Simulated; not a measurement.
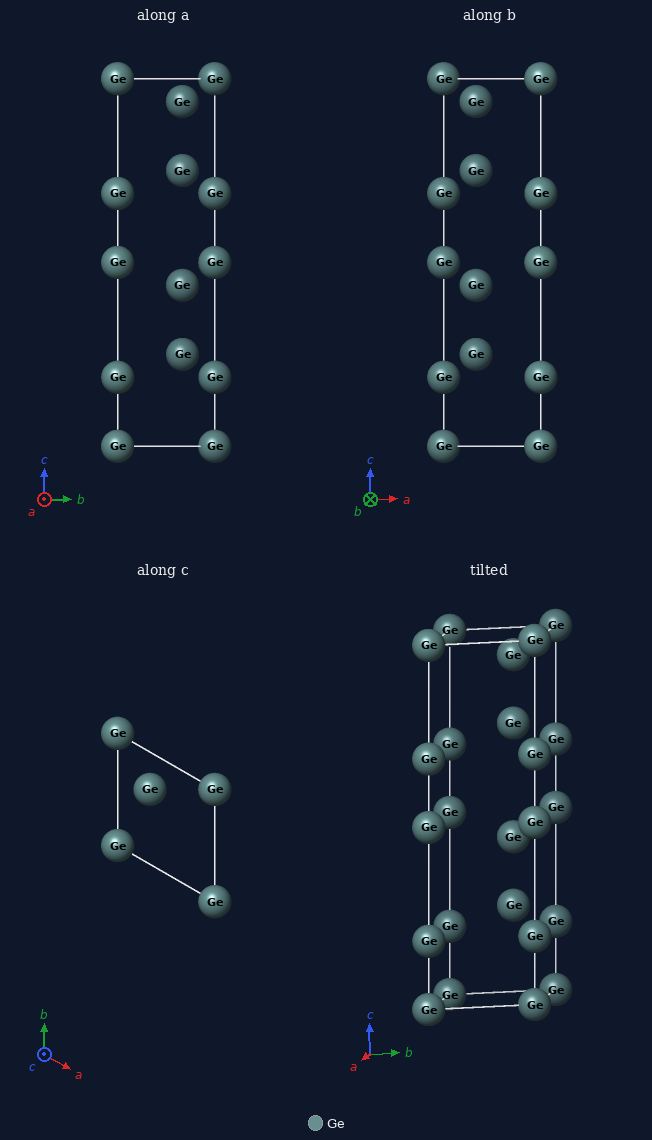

Crystal structure, spheres-only style, seen along the a axis, along the b axis, along the c axis and slightly off an axis. Atoms at the boundary of the unit cell (the box) are drawn once for each face, edge or corner they touch.

Lattice parameters: a = 4.073 Å, b = 4.072 Å, c = 13.342 Å, α = 90.01°, β = 89.99°, γ = 120.00°. Put a along x and b in the xy plane.

> Express the structure as a POSCAR file, with free fractional coordinates to two decimals.

```
Ge
1.0
     4.073    0.000    0.000
    -2.036    3.527    0.000
     0.003   -0.001   13.342
Ge
8
Direct
  0.00 0.00 0.00
  0.00 0.00 0.50
  0.33 0.67 0.25
  0.33 0.67 0.75
  0.00 0.00 0.19
  0.00 0.00 0.69
  0.33 0.67 0.44
  0.33 0.67 0.94
```

The cell started as a structure type filled with this element by a generator (whether the element takes this form wasn't checked). A relaxation with DFT PBE, scalar-relativistic, plane waves, PAW gave the geometry drawn.

The PBE cell relaxation behind this (8 atoms in its input) needed 4.5 min (wall time) on one thread of Arm Neoverse V1, with a peak memory of 0.63 GiB. The host was shared with other jobs. The program was a development build.
